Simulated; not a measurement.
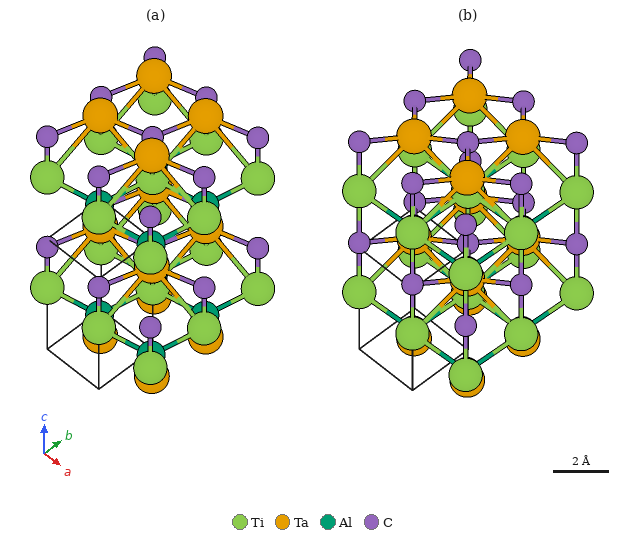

The structure of crystalline TaTiAlC (built on the CaGaSiH type) (coarse preliminary run) before (left) and after (right) a relaxation, at one scale.

The picture is a ball-and-stick view of the cell of the calculation, repeated 2 × 2 × 2 with one cell outlined, seen from a free direction.

Case: CaGaSiH type (P3m1, No. 156).

Method: DFT PBE, scalar-relativistic, plane waves, PAW.

Input
```yaml
crystal:
  lattice:
    - [3.8951767026, 0.0, 0.0]
    - [-1.9475883513, 3.3733219767, 0.0]
    - [0.0, 0.0, 4.5347072387]
  atoms:
    - { symbol: Ti, position: [0.0, 0.0, 0.5568] }
    - { symbol: Ta, position: [0.3333333333, 0.6666666667, 0.0] }
    - { symbol: Al, position: [0.6666666667, 0.3333333333, 0.4337] }
    - { symbol: C, position: [0.0, 0.0, 0.925] }
basis:
  ecutwfc: 420
kpoints:
  mp_grid: { grid: [6, 6, 4] }
hamiltonian:
  xc: pbe
scf:
  occupations: { method: gaussian, width: 0.1 }
  lower_state_search: "off"
output:
  forces: true
  stress: true
  eigenvalues: true
relax:
  adjacent_minimum: "off"
  f_tol: 0.04
  max_steps: 70
  cell: { stress_tol: 0.4 }
```

Launched with:
```bash
dft run input.yaml --threads 1 --pin off --max-ram 2560MiB --backend cpu --events-out ev --progress --plain --runs-dir out
```

Question: What changed between the two?

Answer: C4 moves most relative to the cell: 0.52 Å along +c. Largest moves by element: C 0.52 Å, Al 0.44 Å, Ta 0.11 Å, Ti 0.03 Å. Cell: a = b 3.895 → 4.021 Å (+3.2 %), c 4.535 → 4.153 Å (−8.4 %). Volume −2.4 %. Some distances before and after: Ti1–C4 2.865 → 2.130 Å, Ti1–C4 (another image) 1.670 → 2.023 Å, Ta2–Al3 2.988 → 2.751 Å, Ti1–Al3 2.317 → 2.520 Å. New bonds form, among them: Ti1–C4 (2.87 → 2.13 Å). Bond angles that change, for instance: Ti1–C4–Ta2 98.6° → 82.0°, Ti1–Ta2–C4 105.6° → 118.8°, Ti1–Al3–Ti1 114.4° → 105.8°. The space group stays P3m1 (No. 156). Over 6 accepted moves (7 points after the start) the energy falls by 2.312 eV per cell of the calculation. The largest force component goes from 8.3 to 0.029 eV/Å. Pressure: 14.74 GPa at the start and 0.03 GPa at the end. The SCF was repeated once at an unchanged geometry on a basis and grid sized afresh for the cell, which shifted the energy by 0.5 meV per cell of the calculation at most. Cost: 32 s on 1 thread of Arm Neoverse V2 (shared host), peak memory 0.37 GiB.
